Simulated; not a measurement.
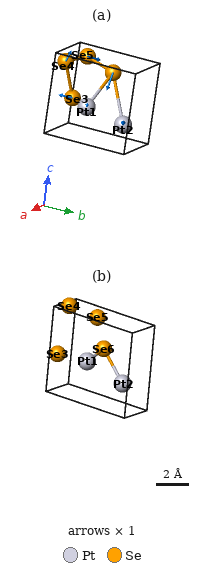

The structure of solid PtSe$_{2}$ (built on the cubic Laves (C15)_227 type) (coarse preliminary run) before (top) and after (bottom) a relaxation, at one scale. The blue arrows give the displacements (the part carried along by the change of the cell is left out), at their true length.

A ball-and-stick model of the cell of the calculation, reduced to other axes, seen slightly off an axis. Lengths and directions refer to the drawn axes.

Method: DFT PBE, scalar-relativistic, plane waves, PAW. (plane-wave cutoff 420 eV; k-point mesh 6 × 6 × 6; occupations gaussian; smearing width 0.1 eV; no spin polarisation; cell and atoms relaxed; force threshold 0.015 eV/Å; at most 120 steps)

Question: Summarise the run.

Answer: The run was cut off at its time limit before the relaxation converged, so the last structure is only a point on the way. The atom that moves furthest relative to the cell is Se6 (1.21 Å along [−1 −1 −3]). By element the largest moves are Se 1.21 Å, Pt 0.49 Å. The drawn cell changes as follows: a 5.406 → 5.299 Å (−2.0 %), b 5.420 → 5.437 Å (+0.3 %), c 5.504 → 5.688 Å (+3.3 %), α 91.1° → 98.3°, β 118.5° → 113.3°, γ 118.1° → 116.8°; the volume changes by +4.2 %. Among the contacts that change: Pt1–Se6 3.115 → 4.661 Å, Pt2–Se5 3.209 → 4.653 Å, Pt1–Se6 (another image) 3.556 → 2.491 Å, Se3–Se5 2.661 → 3.719 Å. Near contacts open: Pt2–Se6 (3.01 → 3.95 Å), Se4–Se6 (2.33 → 3.22 Å). Bond angles that change, for instance: Se3–Pt2–Se5 133.9° → 89.1°, Pt2–Se3–Pt2 133.1° → 172.5°, Se3–Pt2–Se3 133.1° → 172.5°. The space group stays P1 (No. 1). The energy falls by 920 meV per atom in 8 geometry steps. The largest force component goes from 2 to 0.5 eV/Å. The pressure goes from 3.45 to 0.65 GPa.

Time and hardware: the PBE cell relaxation behind this (6 atoms in its input) was stopped at its time limit after 16 min of wall time on one thread of Arm Neoverse V1, with a peak memory of 0.81 GiB. Launch command: `dft run input.yaml --threads 1 --pin off --max-ram 2560MiB --backend cpu --events-out ev --progress --plain --runs-dir out`. The host was shared, so the time is rough. The program was a development build.
